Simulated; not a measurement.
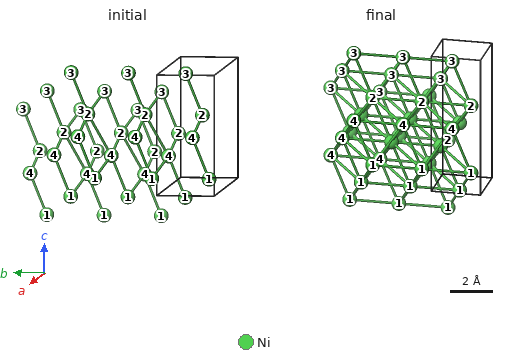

The structure of crystalline Ni (built on the iodine_64 type) (coarse preliminary run) before (left) and after (right) a relaxation, at one scale.

The picture is a ball-and-stick view of the cell of the calculation, repeated 3 × 3 × 1 with one cell outlined, seen from a free direction.

Case: iodine type (Cmce, No. 64).

The calculation used DFT r2SCAN, scalar-relativistic, plane waves, PAW.

The input:
```yaml
crystal:
  lattice:
    - [2.3194828477, -1.5330007243, 0.0]
    - [2.3194828477, 1.5330007243, 0.0]
    - [0.0, 0.0, 6.2534920057]
  atoms:
    - { symbol: Ni, position: [0.85, 0.15, 0.117], spin: 0.88 }
    - { symbol: Ni, position: [0.65, 0.35, 0.617], spin: 0.88 }
    - { symbol: Ni, position: [0.15, 0.85, 0.883], spin: 0.88 }
    - { symbol: Ni, position: [0.35, 0.65, 0.383], spin: 0.88 }
basis:
  ecutwfc: 500
kpoints:
  mp_grid: { grid: [6, 6, 4] }
hamiltonian:
  xc: r2scan
scf:
  occupations: { method: gaussian, width: 0.1 }
  lower_state_search: "off"
output:
  forces: true
  stress: true
  eigenvalues: true
  populations: true
magnetization:
  spin_polarized: true
relax:
  adjacent_minimum: "off"
  f_tol: 0.04
  max_steps: 70
  cell: { stress_tol: 0.4 }
```

### Summarise the run.

Over 7 accepted moves (8 points after the start) the energy falls by 1621 meV per atom. The largest force component goes from 8.7 to 0.00034 eV/Å. The pressure goes from 43.28 to −0.16 GPa. The SCF was repeated once at an unchanged geometry on a basis and grid sized afresh for the cell, which shifted the energy by 1.7 meV per atom at most. The largest moves relative to the cell, 0.35 Å, are those of Ni1, Ni2, Ni3 and Ni4. Ni1 goes roughly along [−1 1 0]. Cell: a = b 2.780 → 2.452 Å (−11.8 %), c 6.253 → 6.984 Å (+11.7 %), γ 66.9° → 89.9°. Volume −5.6 %. Some distances before and after: Ni1–Ni3 1.728 → 2.460 Å, Ni1–Ni4 2.854 → 2.461 Å, Ni1–Ni3 (another image) 2.810 → 2.461 Å, Ni1–Ni1 2.780 → 2.452 Å. Bond angles that change, for instance: Ni3–Ni1–Ni4 105.2° → 90.4°, Ni3–Ni1–Ni4 167.0° → 180.0°, Ni3–Ni1–Ni4 169.5° → 180.0°. The space group (tolerance 0.01 Å) goes from Cmce (No. 64) to I4/mmm (No. 139). The run took roughly 4 core-minutes on a shared host.

Limits of the set-up: the k-point mesh may be coarse for a cell with partly filled bands.
